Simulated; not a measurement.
## Electronic structure of GaN in real space

The calculation's input:

```
crystal:
  lattice:
    - [0.0, 2.1085152343, 2.0241746249]
    - [2.1085152343, 0.0, 2.0241746249]
    - [2.1085152343, 2.1085152343, 0.0]
  atoms:
    - { symbol: Ga, position: [0.0, 0.0, 0.0] }
    - { symbol: "N", position: [0.5, 0.5, 0.5] }
kpoints:
  mp_grid: { grid: [10, 10, 10] }
  band_path:
    path:
      - [0.0, 0.0, 0.0]
      - [0.5, 0.0, 0.5]
      - [0.625, 0.25, 0.625]
      - [0.375, 0.375, 0.75]
      - [0.5, 0.5, 0.5]
      - [0.5, 0.25, 0.75]
      - [0.007812, 0.1875, -0.179687]
      - [0.5, 0.5, 0.0]
    npoints: 1
hamiltonian:
  xc: r2scan
scf:
  occupations: { method: fermi_dirac, width: 0.02 }
  n_extra_bands: 8
magnetization:
  noncollinear: true
  spin_orbit: true
output:
  forces: true
  stress: true
  eigenvalues: true
  write_density: true
  write_potential: true
  elf: true
  volumetric_format: npy
```

Below, planes, directions and counts refer to the conventional cell (a = 2.98 Å, b = 2.98 Å, c = 4.05 Å, α = 90.00°, β = 90.00°, γ = 90.00°).

Space group I4/mmm; started from the rocksalt prototype, which need not be the ambient phase; changed on purpose from its base cell (uniaxial z strain -4.0%); computed pressure about 12 GPa in this cell.

The calculation used DFT, r2SCAN with spin-orbit coupling, plane waves, PAW.

In a PAW calculation such maps are meaningful between the atoms, not at the nuclei.

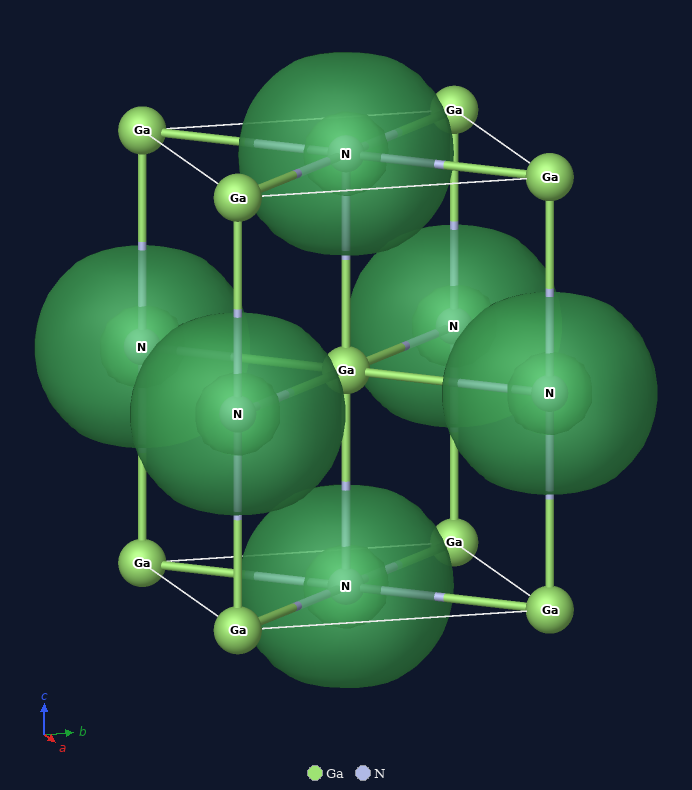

Figure 1. Isosurface of the electron localisation function at 0.6 (green), seen slightly off an axis. Only the valence region is drawn (cores and ρ < 0.01 e/Å³ removed). Sticks mark near contacts.

Question: Where are the electrons localised?

Answer: The ELF exceeds this value in two regions wrapped around N (the valence shell of each), counted in one cell of 4 atoms. Any copies at cell faces, edges or corners count once. Along the contacts the grid gives the following. Ga–N (2.02 Å): the ELF peaks at about 0.85 in the valence shell of N, 0.7 Å from its nucleus, and is about 0.40 at the midpoint. Ga–N (2.11 Å): the ELF peaks at about 0.85 in the valence shell of N, 0.7 Å from its nucleus, and is about 0.35 at the midpoint.

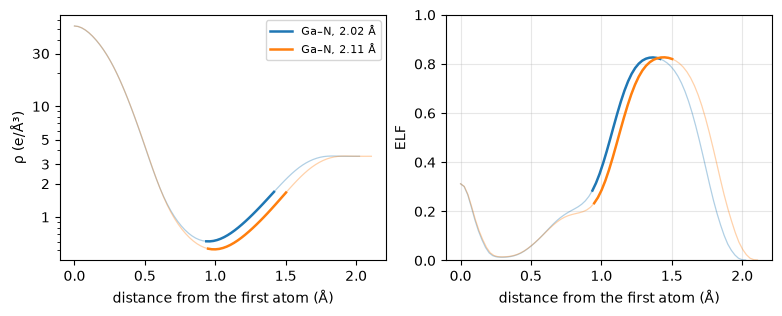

Figure 2. Valence pseudo-density and electron localisation function along straight lines between neighbouring atoms. Thin, pale parts lie inside the atomic spheres.

Question: What can be read from the curves?

Answer: Ga–N (2.02 Å): ρ is about 0.62 e/Å³ halfway; the ELF peaks at about 0.85 in the valence shell of N, 0.7 Å from its nucleus, and is about 0.40 at the midpoint.
Ga–N (2.11 Å): ρ at the midpoint is about 0.52 e/Å³; the ELF peaks at about 0.85 in the valence shell of N, 0.7 Å from its nucleus, and is about 0.35 at the midpoint.

Question: Metal or insulator at this level of theory?

Answer: It is gapped, with a Kohn–Sham gap of 1.2 eV at the computed k-points (the band edges may lie off the mesh, which would make the gap smaller).

Cost: the run behind this (2 atoms in its input) took 6.6 s of wall time on one NVIDIA H100 GPU, with 2 threads of AMD EPYC 7R13 (Zen 3). The host was shared with other jobs. The program was a development build.
